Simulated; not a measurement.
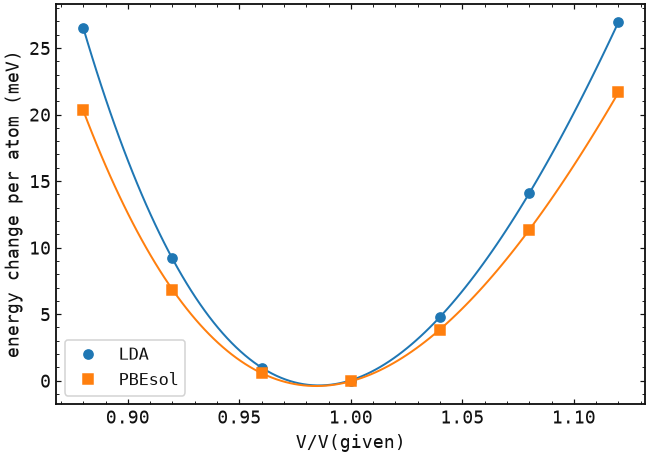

Computed with an electronic-structure code: plane-wave DFT, scalar-relativistic PAW made under PBE with cores redone for the functional, no dispersion; the given relaxed cell is scaled uniformly, energy at zero smearing counts from the unscaled cell, pressure at the given Fermi-Dirac smearing is positive in compression. All runs: no spin polarisation.

- wave cutoff: 420 eV
- smearing width: 0.1 eV
- k mesh: 11×11×11

**Figure.** Energy change per atom against V/V(given), with one curve for each functional, for Yb (space group Pm-3m).

V(given) differs: LDA 30.64 Å³/atom, PBEsol 34.32 Å³/atom.

The fitted equilibrium volumes, smallest first, are LDA 30.20, PBEsol 33.79 Å³/atom. The fitted bulk moduli, smallest first, are PBEsol 14.1, LDA 19.9 GPa.

Cost: 14 timed runs behind this needed 0.74 to 2.1 s of wall time each (median 1.1 s), on 2 threads of Intel Xeon Platinum 8488C (Sapphire Rapids), where recorded. Some hosts were shared, so the times are rough. The program was a development build.
